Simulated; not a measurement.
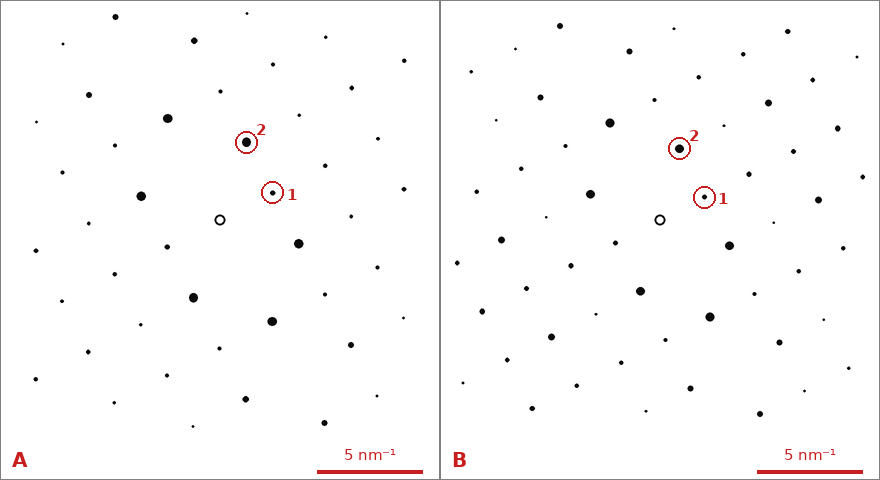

Kinematic electron diffraction patterns (120 kV, B = 0.5 Å², same scale) along [100] of the run's own cell, for the start and the end of one relaxation of GaAs with the program, DFT PBE, scalar-relativistic, plane waves, PAW. k mesh 12×12×12. The start is a generated model structure, and the relaxation ends in the nearest stationary point of its symmetry, not necessarily the ground state. Spot 1 is 0 -1 0 and spot 2 is 0 -1 -1 in both.

Start structure:

```
CELL_PARAMETERS angstrom
2.27492 -5.18880 0.00000
2.27492 5.18880 0.00000
0.00000 0.00000 3.81730
ATOMIC_POSITIONS crystal
Ga 0.62855 0.37145 0.75000
Ga 0.37145 0.62855 0.25000
As 0.91702 0.08298 0.75000
As 0.08298 0.91702 0.25000
```

Question: Which pattern belongs to the start structure, and which to the relaxed one?

Answer: B is the start: its cell gives d(1) = 4.167 Å, d(2) = 2.815 Å and an angle of 47.5°. A is the relaxed structure, with d(1) = 3.518 Å (-15.6 %), d(2) = 2.533 Å (-10.0 %) and 44.0°.

Question: Name reflections whose intensity changes strongly on relaxation.

Answer: 0 3 1 goes from 29 to 3.8 % of the strongest spot.

Question: What did the relaxation do to the structure and the energy?

Answer: The volume changed by -7.1 % to 20.93 Å³ an atom; with the mean shift removed, the atoms moved by up to 0.54 Å relative to the cell; the space group stayed Cmcm (No. 63); the free energy fell by 150 meV an atom. Relaxed cell: a = 6.520 Å, b = 6.520 Å, c = 3.649 Å, α = 90.00°, β = 90.00°, γ = 147.34°.

Timing: the PBE cell relaxation behind this (4 atoms in its input) needed 8.3 min of wall time on one thread of Intel Xeon 6975P-C (Granite Rapids), with a peak memory of 0.93 GiB. The command was `dft run input.yaml --threads 1 --pin off --max-ram 2560MiB --backend cpu --events-out ev --progress --plain --runs-dir out`. The host was shared, and the program was a development build.
